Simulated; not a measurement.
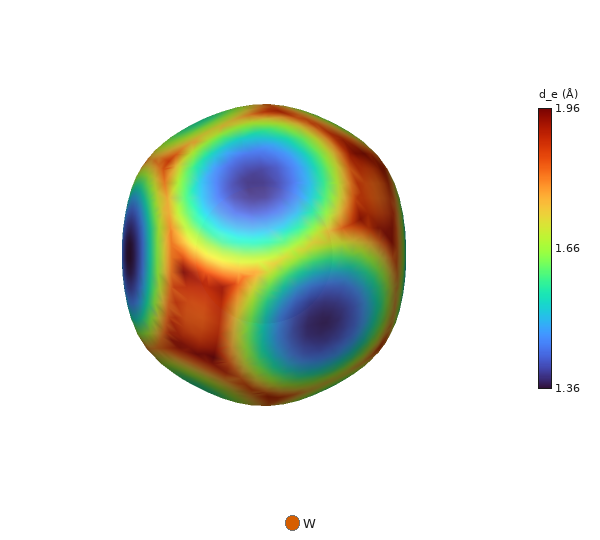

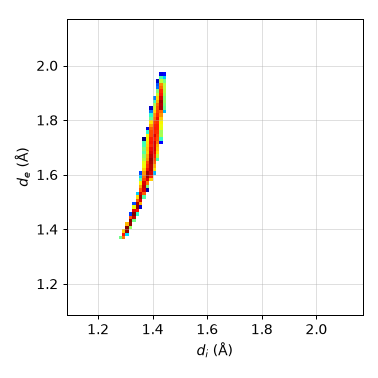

Hirshfeld surface computed for one W atom in W in space group Fddd, coloured by d_e. The second picture is its fingerprint plot, coloured by area on a logarithmic scale (blue little, red much).

The surface is where the fragment's share of the procrystal density (the sum of the densities of spherically averaged neutral Hartree-Fock atoms) equals one half. d_i and d_e are the distances from the surface to the nearest nucleus inside and outside. From Rb on the atoms have core potentials, so only their outer electrons count.

Source of the atomic positions: coordinates from a relaxation with DFT, LDA (PW92), plane waves (420 eV) with PAW, scalar-relativistic; the starting structure was generated, so it need not be a known form of this composition.

Space group Fddd:1 (No. 70). a = 2.649 Å, b = 5.314 Å, c = 8.932 Å, α = 90.00°, β = 90.00°, γ = 90.00°
| atom | site | symmetry | x | y | z |
| --- | --- | --- | --- | --- | --- |
| W | 8b | 222 | 0.7500 | 0.7500 | 0.7500 |

> What is the shortest distance from the fragment to an atom outside it?

W–W, 2.65 Å.

> How is the surface shared among contacts (nearest atom inside ··· nearest atom outside)?

W···W 100 %. The surface faces 10 neighbours with more than 2 % of its area each: 10 W.

> Give the size and shape of the surface.

It encloses about 11.1 Å³, has an area of about 24 Å² and a globularity of 1.00 (1 for a sphere).

> Where does the fingerprint reach closest to the origin?

The smallest d_i + d_e is about 2.6 Å, which belongs to the shortest contact, W···W at 2.65 Å; d_e runs from 1.36 to 1.96 Å.

Run time: the run behind this (2 atoms in its input) took 50 s of wall time on 2 threads (processor not recorded). The program was a development build.
